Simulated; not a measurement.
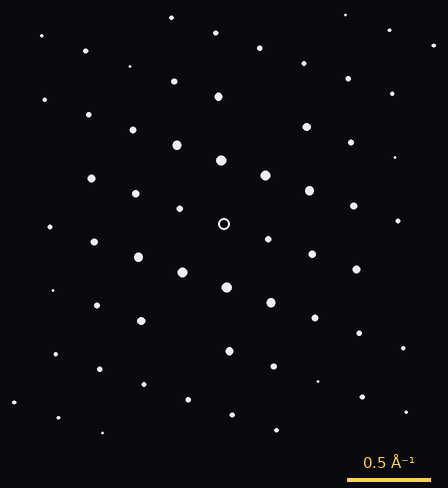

Computed electron diffraction pattern, 80 kV, single scattering only, B = 1 Å².

Phase: Ti, space group I4_1md (No. 109), a = 7.10 Å, c = 2.80 Å. Structure: the geometry relaxed with DFT PBE, scalar-relativistic, plane waves, PAW; the starting structure was generated, so it need not be a known form of this composition.

```
Ti
1.0
     7.10358    0.00000    0.00000
     0.00000    7.10358    0.00000
     0.00000    0.00000    2.79888
Ti
8
Direct
  0.00000 0.18184 0.50000
  0.00000 0.81816 0.50000
  0.68184 0.00000 0.25000
  0.31816 0.00000 0.25000
  0.50000 0.68184 0.00000
  0.50000 0.31816 0.00000
  0.18184 0.50000 0.75000
  0.81816 0.50000 0.75000
```

Question: Measure the pattern against the scale bar and name the zone.

Answer: The spots form a centred rectangular net whose two shortest vectors correspond to d = 3.55 Å and 2.60 Å, 68.5° apart. They index as 0 2 0 and 0 1 1, so the zone axis is [100] (or an equivalent direction of <100>).

Question: List the strongest reflections.

Answer: Strongest reflections with d > 0.80 Å, one of each family (|F|² from tabulated Gaussian fits of the electron scattering factors, times a small damping for the curvature of the Ewald sphere):

```json
{"hkl": "0 1 1", "d (Å)": "2.604", "I (strongest = 100)": "100"}
{"hkl": "0 3 1", "d (Å)": "1.808", "I (strongest = 100)": "72"}
{"hkl": "0 2 2", "d (Å)": "1.302", "I (strongest = 100)": "42"}
{"hkl": "0 6 0", "d (Å)": "1.184", "I (strongest = 100)": "38"}
{"hkl": "0 4 0", "d (Å)": "1.776", "I (strongest = 100)": "26"}
{"hkl": "0 5 1", "d (Å)": "1.267", "I (strongest = 100)": "24"}
```

The PBE cell relaxation behind this (4 atoms in its input) took 2.4 min on one thread (processor not recorded). The program was a development build.
